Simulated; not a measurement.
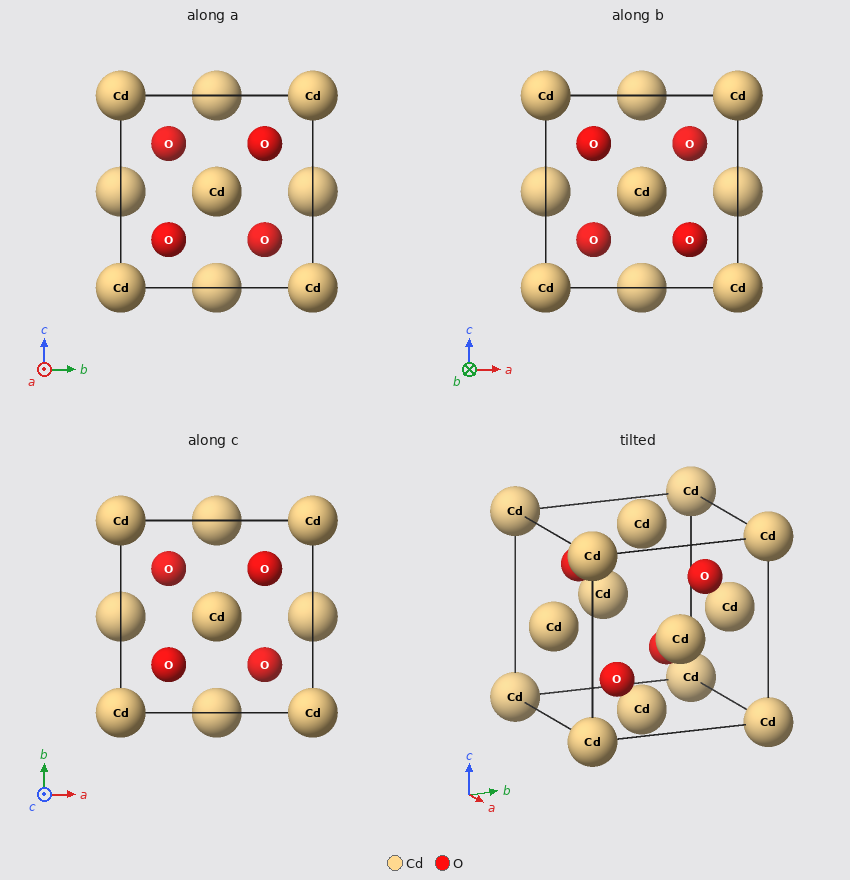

View along the a axis, along the b axis, along the c axis and slightly off an axis, drawn as a spheres-only model. One conventional unit cell is framed, with atoms on its boundary repeated.

Lattice parameters: a = 5.1221 Å, b = 5.1221 Å, c = 5.1221 Å, α = 90.000°, β = 90.000°, γ = 90.000°.

### Transcribe the picture into a CIF with its space group and independent sites.

```cif
data_structure
_symmetry_space_group_name_H-M 'F -4 3 m'
_symmetry_Int_Tables_number 216
_cell_length_a 5.1221
_cell_length_b 5.1221
_cell_length_c 5.1221
_cell_angle_alpha 90.000
_cell_angle_beta 90.000
_cell_angle_gamma 90.000
_cell_volume 134.39
loop_
_atom_site_label
_atom_site_type_symbol
_atom_site_symmetry_multiplicity
_atom_site_Wyckoff_symbol
_atom_site_fract_x
_atom_site_fract_y
_atom_site_fract_z
_atom_site_occupancy
Cd1 Cd 4 a 0.0000 0.0000 0.0000 1
O1 O 4 d 0.2500 0.2500 0.7500 1
```

The cell started as a structure type filled with these elements by a generator (whether the compound takes this form wasn't checked). The cell was then strained or its atoms displaced on purpose. It was run through an electronic-structure code as a DFT input.

Cost: the r2SCAN single point behind this (2 atoms in its input) took 2.2 s of wall time on 4 threads of AMD EPYC 7R43 (Zen 3), with a peak memory of 0.44 GiB. Command: `dft run input.yaml --threads 4 --pin off --max-ram 4608MiB --backend cpu --events-out ev --progress --plain --runs-dir out`. The host was shared, and the program was a development build.
